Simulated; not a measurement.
# Band-structure calculation of SiO2

SiO2 (Pnma, 12 atoms in the cell), computed with DFT LDA, scalar-relativistic, plane waves, PAW, no spin polarisation.

The structure was made by a generator, so it may or may not be a known phase. Figures and captions count atoms from 1; the log counts them from 0 in places.

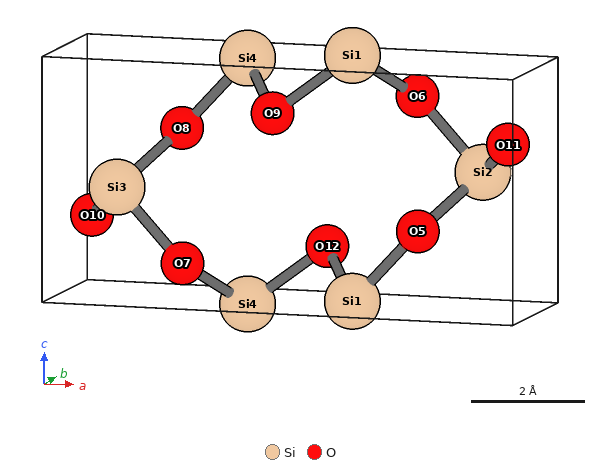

*The structure as given in the input (ball-and-stick view of the cell of the calculation, seen slightly off an axis; atoms are numbered from 1 in the order of the input).*

Near neighbours in the crystal (not all of them lie inside the picture): Si has 6 O at 1.78 to 1.86 Å; O has 3 Si at 1.78 to 1.86 Å.

Input:
```yaml
crystal:
  lattice:
    - [8.7670123133, 0.0, 0.0]
    - [0.0, 2.6932753766, 0.0]
    - [0.0, 0.0, 4.424559726]
  atoms:
    - { symbol: Si, position: [0.6354015832, 0.25, 0.0413637024] }
    - { symbol: Si, position: [0.8645984168, 0.75, 0.5413637024] }
    - { symbol: Si, position: [0.1354015832, 0.25, 0.4586362976] }
    - { symbol: Si, position: [0.3645984168, 0.75, 0.9586362976] }
    - { symbol: O, position: [0.7744462541, 0.25, 0.3384537223] }
    - { symbol: O, position: [0.7255537459, 0.75, 0.8384537223] }
    - { symbol: O, position: [0.2744462541, 0.25, 0.1615462777] }
    - { symbol: O, position: [0.2255537459, 0.75, 0.6615462777] }
    - { symbol: O, position: [0.4659009814, 0.25, 0.7901088821] }
    - { symbol: O, position: [0.0340990186, 0.75, 0.2901088821] }
    - { symbol: O, position: [0.9659009814, 0.25, 0.7098911179] }
    - { symbol: O, position: [0.5340990186, 0.75, 0.2098911179] }
basis:
  ecutwfc: 420
kpoints:
  mp_grid: { grid: [4, 8, 6] }
  band_path:
    path:
      - [[0.0, 0.0, 0.0], [0.5, 0.0, 0.0], [0.5, 0.5, 0.0], [0.0, 0.5, 0.0], [0.0, 0.0, 0.0], [0.0, 0.0, 0.5], [0.5, 0.0, 0.5], [0.5, 0.5, 0.5], [0.0, 0.5, 0.5], [0.0, 0.0, 0.5]]
      - [[0.5, 0.0, 0.0], [0.5, 0.0, 0.5]]
      - [[0.0, 0.5, 0.0], [0.0, 0.5, 0.5]]
      - [[0.5, 0.5, 0.0], [0.5, 0.5, 0.5]]
    npoints: 10
hamiltonian:
  xc: lda
scf:
  occupations: { method: gaussian, width: 0.02 }
  n_extra_bands: 30
output:
  forces: true
  stress: true
  eigenvalues: true
  populations: true
  dos: { projected: true, de: 0.02, nscf_kmesh: { grid: [6, 12, 9] } }
  bader: false
  write_density: true
  write_potential: true
  elf: true
  volumetric_format: npy
```

Machine: 1 thread of Arm Neoverse V1, 24 GiB of memory available, shared host.

Launched with:
```bash
dft run input.yaml --threads 1 --pin off --max-ram 2560MiB --backend cpu --events-out ev --progress --plain --runs-dir out
```

The program's output:
```
scf.n_extra_bands = 30 over 32 filled bands (N_el = 64.0): the run solves 62 bands
Engine: dft, aarch64-unknown-linux-gnu
Pseudopotentials: kind: paw
Pseudopotential: Si, paw, valence charge 4, recommended cutoff 420 eV (normal), Si.paw
Pseudopotential: O, paw, valence charge 6, recommended cutoff 420 eV (normal), O.paw
Functional definition: SPW92
  exchange = slater_x
  correlation = pw_c
Crystal: 12 atoms, lattice volume = 104.473 Å³
Basis set: ecut = 420 eV, 2063 PW (Γ)
Bands: 62, of which v1, the nominal top of the filled ones, is band 32 counted from 1 (31 counted from 0)
Symmetry: 8 space group operations
Space group: Pnma (ITA 62), of the structure as read, at distance tolerance 4.7e-5 Å
k-points: 60 of 192
Non-local potential: Si, projectors of the file, l = 0: 2, l = 1: 2, l = 2: 2
Non-local potential: O, projectors of the file, l = 0: 2, l = 1: 2, l = 2: 1
PAW form: soft (Blöchl's): semilocal exchange-correlation on the pseudo side does not see the compensation charge
PAW frozen core: Si, regenerated for the run's functional, and the local potential with it (the file was generated under x = pbe(κ = 0.804, μ = 0.2195149727645171), c = pbe(β = 0.06672455060314922))
PAW frozen core: O, regenerated for the run's functional, and the local potential with it (the file was generated under x = pbe(κ = 0.804, μ = 0.2195149727645171), c = pbe(β = 0.06672455060314922))
PAW one-centre angular grid: Si, 110 points (default); XC on 64 Gauss nodes
PAW one-centre angular grid: O, 110 points (default); XC on 64 Gauss nodes
Initial density: superposition of atomic densities (neutral atoms: chi_scale 0, normalization atom), corrected by the library's trained network
Initial wavefunctions: pseudopotential atomic-orbital guess
Functional: x = slater, c = lda
SCF iter   1: F=—  HF=-6889.706522 eV  |F-HF|=—  |Δ(HF+E_count)|=         —  Δρ=1.60e-2  dr2=2.23e-1  ethr=1.77e-3  ⟨swp⟩=7.2  Hψ=19590  notcnv=0  defer=345
preconditioner: auto → Resta (q_TF=auto, 2.514 Å⁻¹)  ε∞=2.9  [insulator: Δε(μ)=5.433 eV  Ē_g=20.814 eV  σ=0.020 eV  W_gap=1.00  n_scr=22 (ndim 8)  ℏωp=29.1 eV  f_vac=0.007  D(μ)=0.00/eV (n_scr^D=0)  ε∞_Penn≈2.9]
SCF iter   2: F=—  HF=-6889.648322 eV  |F-HF|=—  |Δ(HF+E_count)|=   5.82e-2  Δρ=6.68e-3  dr2=4.18e-2  ethr=3.48e-4  ⟨swp⟩=2.0  Hψ=4634  notcnv=0  defer=1485
SCF iter   3: F=—  HF=-6889.635512 eV  |F-HF|=—  |Δ(HF+E_count)|=   1.28e-2  Δρ=1.07e-3  dr2=6.83e-4  ethr=6.53e-5  ⟨swp⟩=2.0  Hψ=3981  notcnv=0  defer=1486
SCF iter   4: F=—  HF=-6889.635349 eV  |F-HF|=—  |Δ(HF+E_count)|=   1.62e-4  Δρ=1.75e-4  dr2=2.35e-5  ethr=1.07e-6  ⟨swp⟩=2.0  Hψ=3986  notcnv=0  defer=1486
SCF iter   5: F=—  HF=-6889.635345 eV  |F-HF|=—  |Δ(HF+E_count)|=   4.62e-6  Δρ=4.04e-5  dr2=2.20e-6  ethr=3.67e-8  ⟨swp⟩=2.0  Hψ=4041  notcnv=0  defer=1486
SCF iter   6: F=—  HF=-6889.635345 eV  |F-HF|=—  |Δ(HF+E_count)|=   5.06e-8  Δρ=8.58e-6  dr2=1.37e-7  ethr=3.44e-9  ⟨swp⟩=2.6  Hψ=3718  notcnv=0  defer=1486
SCF iter   7: F=-6889.635345 eV  HF=-6889.635345 eV  |F-HF|=1.14e-8  |Δ(HF+E_count)|=   4.12e-8  Δρ=3.08e-6  dr2=1.31e-8  ethr=1.56e-10  ⟨swp⟩=15.7  Hψ=28771  notcnv=0
SCF 1 converged in 7 iterations: F = -6889.635345 eV  dr2 = 1.31e-8
  greatest PAW one-centre occupation: 0.861 electrons in one spin orbital (limit 2), on the O atom at site 11 (counted from 0), in its partial waves of l = 0
```

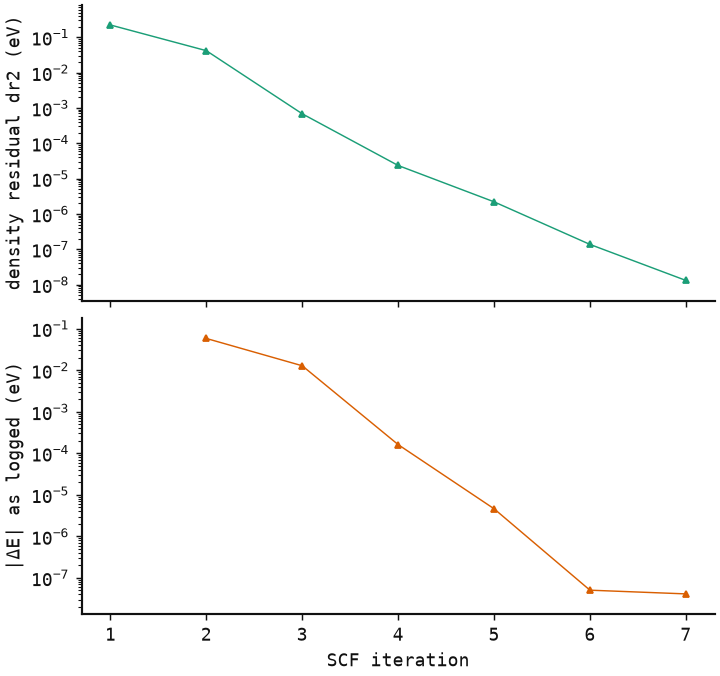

*Convergence of the self-consistent field: density residual dr2 and size of the energy change against the SCF iteration.*

The residual falls at every step.

```
NSCF: frozen V_eff on 124 k-points
NSCF: frozen V_eff on 140 k-points
SCF converged after 7 iterations
Free energy (F): -6889.635345 eV
Harris-Foulkes:  -6889.635345 eV  (|F-HF|=1.14e-8)
Internal energy: -6889.635345 eV  (E = F + TS)
E sigma→0 (E₀):  -6889.635345 eV
Fermi energy:    10.419654 eV
--- Per-component energies (eV) ---
  E_band       = 3.017344
  E_kinetic    = 1607.235418
  E_local      = -2849.133278  (includes V_loc(G=0)·N_el)
  E_nonlocal   = 490.676566
  E_hartree    = 1008.034730
  E_xc         = -809.695630
  E_vxc        = -949.210691  (∫ρ·V_xc dr)
  E_paw        = -3126.888280  (= ΣΔE_a)
  E_vpaw       = -312.641908  (= ΣTr[D̂ρ^β])
  E_aug_tail   = 0.020962  (compensation charges beyond the density's cutoff)
  E_ewald      = -3210.998526
  E_core_change = 1.112695  (= ΣΔE_core)
  E_smearing   = -0.000000  (= −TS)
  E_closure    = -0.000000  (closes the sum)
  Σ components = -6889.635345   (vs F -6889.635345, Δ=0.00e0)
--- Forces (eV/Å), atoms counted from 1 ---
  atom   1  Si    -0.01333818     0.00000000     0.02923779
  atom   2  Si     0.01333818     0.00000000     0.02923779
  atom   3  Si    -0.01333818     0.00000000    -0.02923779
  atom   4  Si     0.01333818     0.00000000    -0.02923779
  atom   5  O      0.06091660     0.00000000     0.09434308
  atom   6  O     -0.06091660     0.00000000     0.09434308
  atom   7  O      0.06091660     0.00000000    -0.09434308
  atom   8  O     -0.06091660     0.00000000    -0.09434308
  atom   9  O     -0.11668694     0.00000000     0.51569958
  atom  10  O      0.11668694     0.00000000     0.51569958
  atom  11  O     -0.11668694     0.00000000    -0.51569958
  atom  12  O      0.11668694     0.00000000    -0.51569958
  max |Σ_I F_I| component: 4.16e-17 eV/Å
--- Stress (GPa, compression-positive) ---
      -12.465149       0.000000       0.000000
        0.000000     -13.051611       0.000000
        0.000000       0.000000     -12.012671
  P = ⅓ Tr σ = -12.5098 GPa (-125.098 kbar)
--- Band table (eV; the first three rows and the last of 60) ---
  k-point 0: bands = ["-13.7278", "-12.6927", "-12.5338", "-10.5004", "-10.2954", "-10.0228", "-9.7193", "-9.2696", "-1.9410", "-0.9902", "0.9166", "1.4221", "2.1984", "2.4476", "3.1623", "3.5499", "3.6491", "3.9492", "3.9970", "4.0089", "4.5985", "5.1374", "5.1915", "5.2997", "5.4880", "6.0666", "6.1440", "6.7047", "6.7904", "7.2294", "7.5036", "7.6398", "13.1995", "14.5297", "14.8121", "15.7949", "16.3489", "16.3860", "16.7974", "17.3025", "18.5428", "19.6734", "19.8461", "19.9841", "19.9883", "20.5355", "20.7010", "21.5693", "21.8340", "22.1193", "22.3445", "22.6840", "22.7711", "22.8386", "23.5088", "23.8417", "25.3357", "25.4419", "25.5158", "25.7255", "26.8507", "27.1201"]
  k-point 1: bands = ["-13.6424", "-12.7227", "-12.4247", "-10.4898", "-10.4813", "-10.2885", "-9.5434", "-9.3230", "-1.7844", "-0.7107", "0.6308", "1.4965", "2.2593", "2.7744", "2.9852", "3.2300", "3.9540", "3.9714", "4.0305", "4.1702", "4.7798", "5.2032", "5.2148", "5.2540", "5.3490", "6.0858", "6.1182", "6.4416", "6.6655", "7.1348", "7.1714", "7.4767", "13.5571", "14.6431", "14.9682", "15.7125", "16.3001", "16.4870", "17.2098", "17.3987", "18.5803", "19.7722", "19.8430", "20.0906", "20.1793", "20.3944", "20.9339", "21.4391", "21.6353", "22.0066", "22.1687", "22.3630", "22.4556", "22.8768", "23.4952", "24.0486", "25.1807", "25.1827", "25.4785", "25.5267", "26.1494", "27.2084"]
  k-point 2: bands = ["-13.4096", "-12.8499", "-12.1090", "-11.0375", "-10.4845", "-10.4576", "-9.4496", "-9.4172", "-1.3623", "-0.0404", "0.0127", "1.5977", "2.3984", "2.6290", "3.2060", "3.4143", "3.8645", "4.0526", "4.2618", "4.6145", "4.9212", "4.9878", "5.2185", "5.2239", "5.4927", "5.7363", "6.0727", "6.0862", "6.5449", "6.6156", "6.8595", "7.0414", "14.2843", "14.8726", "15.2607", "15.5733", "16.5669", "16.7134", "17.5754", "17.7250", "18.7078", "19.6434", "19.9065", "20.3139", "20.3508", "20.7856", "20.8953", "21.2828", "21.4114", "21.5653", "21.6872", "21.7665", "22.4192", "22.7589", "23.1664", "24.0855", "24.8175", "25.0327", "25.3046", "25.3630", "25.5911", "26.7998"]
  k-point 59: bands = ["-10.9074", "-10.9074", "-10.9074", "-10.9074", "-9.6380", "-9.6380", "-9.6380", "-9.6380", "-1.3656", "-1.3656", "-1.3656", "-1.3656", "0.7142", "0.7142", "0.7142", "0.7142", "2.6012", "2.6012", "2.6012", "2.6012", "4.6687", "4.6687", "4.6687", "4.6687", "6.0065", "6.0065", "6.0065", "6.0065", "6.7241", "6.7241", "6.7241", "6.7241", "15.4553", "15.4553", "15.4553", "15.4553", "18.0109", "18.0109", "18.0109", "18.0109", "19.7082", "19.7082", "19.7082", "19.7082", "22.0674", "22.0674", "22.0674", "22.0674", "22.4796", "22.4796", "22.4796", "22.4796", "23.3138", "23.3138", "23.3138", "23.3138", "23.9678", "23.9678", "23.9678", "23.9678", "27.9120", "27.9120"]
--- Löwdin populations: 12 sites ---
  site symbol       q [e]
     0     Si      2.4127
     1     Si      2.4127
     2     Si      2.4127
     3     Si      2.4127
     4      O      6.6842
     5      O      6.6842
     6      O      6.6842
     7      O      6.6842
     8      O      6.6910
     9      O      6.6910
    10      O      6.6910
    11      O      6.6910
  spilling = 0.013252 (of n_electrons = 64.000000)
```

File populations.tsv:
```
# site	symbol	l	j	q
# orbitals = lowdin
# n_electrons = 64.000000
# spilling = 0.013252
0	Si	0_3S	-	0.756130
0	Si	1_3P	-	1.656604
1	Si	0_3S	-	0.756130
1	Si	1_3P	-	1.656604
2	Si	0_3S	-	0.756130
2	Si	1_3P	-	1.656604
3	Si	0_3S	-	0.756130
3	Si	1_3P	-	1.656604
4	O	0_2S	-	1.610813
4	O	1_2P	-	5.073399
5	O	0_2S	-	1.610813
5	O	1_2P	-	5.073399
6	O	0_2S	-	1.610813
6	O	1_2P	-	5.073399
7	O	0_2S	-	1.610813
7	O	1_2P	-	5.073399
8	O	0_2S	-	1.652751
8	O	1_2P	-	5.038266
9	O	0_2S	-	1.652751
9	O	1_2P	-	5.038266
10	O	0_2S	-	1.652751
10	O	1_2P	-	5.038266
11	O	0_2S	-	1.652751
11	O	1_2P	-	5.038266
```

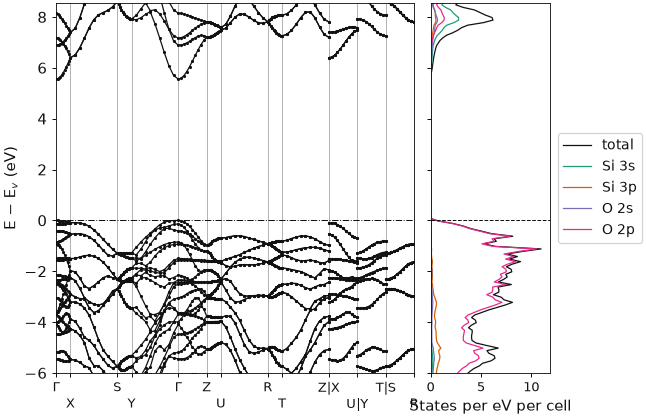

*Band structure along Γ–X–S–Y–Γ–Z–U–R–T–Z|X–U|Y–T|S–R and density of states (projected on Löwdin-orthogonalised atomic shells), with energies from the valence-band top.*

There is a gap of 5.56 eV on this path, direct, at Γ.

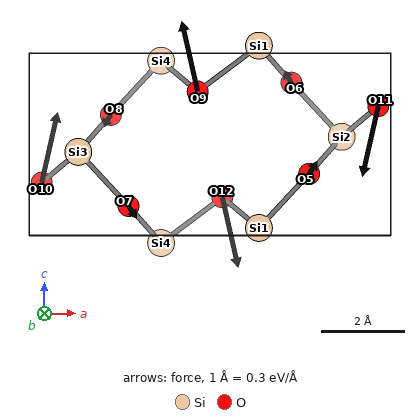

*Forces on the atoms as black arrows (ball-and-stick view of the cell of the calculation, along the b axis; atoms are numbered from 1 in the order of the input); the smallest are left out.*

The largest act on O9, O10, O11, O12 (0.53 eV/Å). The geometry is not a stationary point of this energy.

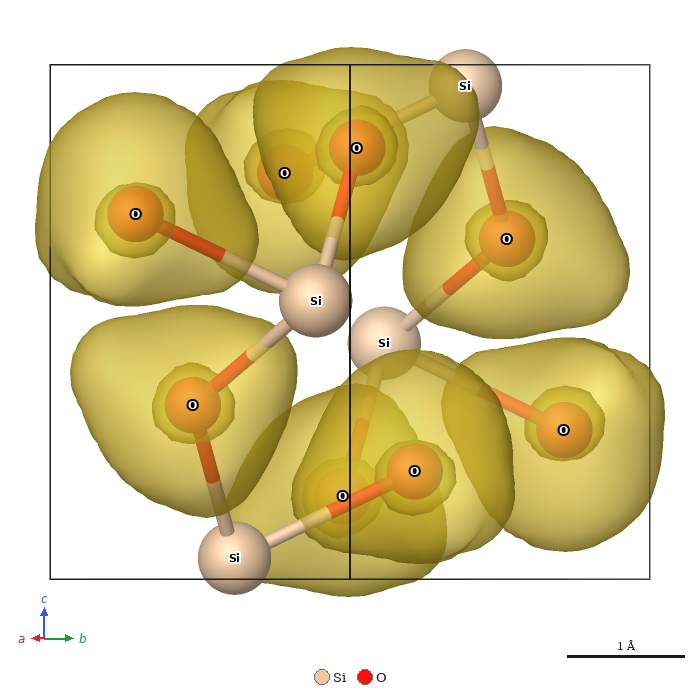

*Isosurface of the ELF at 0.65 (yellow), seen along [110]. Only the valence region is drawn (cores and ρ < 0.01 e/Å³ removed). Sticks mark near contacts. The outline is the cell set on symmetry axes.*

Values along some short contacts: Si–O (1.78 Å): the ELF peaks at about 0.85 between the atoms (a polar covalent bond). The plotted fields are those of the smooth pseudo-waves, so they aren't physical inside the PAW spheres.

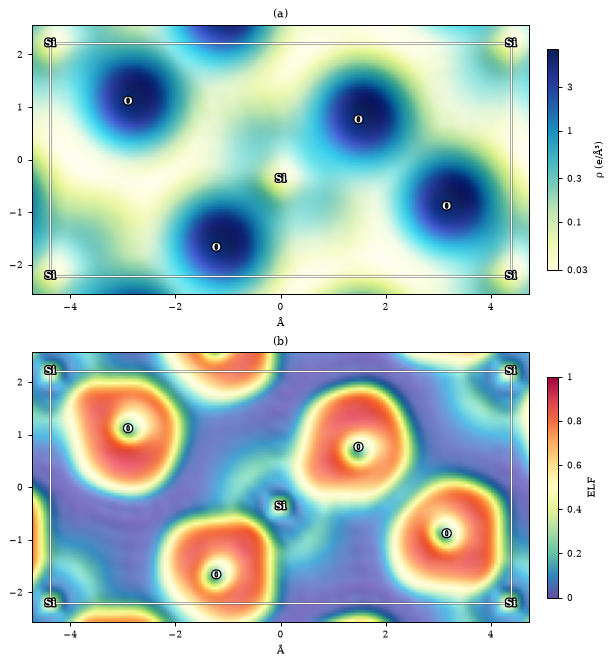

*(a) valence pseudo-density; (b) electron localisation function on the (010) plane of the conventional cell.*

Atoms in the plane: Si and O. Away from the nuclei the density in this plane falls to 0.03 e/Å³ at its lowest.

Summary:

```csv
quantity,value
outcome,converged
space group (tolerance 0.01 Å),Pnma (62)
electrons treated,64
free energy,−6889.6353 eV
Fermi energy,10.420 eV
gap on the k-point mesh,5.56 eV
gap on the band path,5.56 eV
pressure,−12.51 GPa
largest force (length of the vector),0.529 eV/Å
wall time,1.9 min
peak memory,0.71 GiB
```

The cell is under a tension of 12.5 GPa at this level, so it is not at its volume of zero pressure.
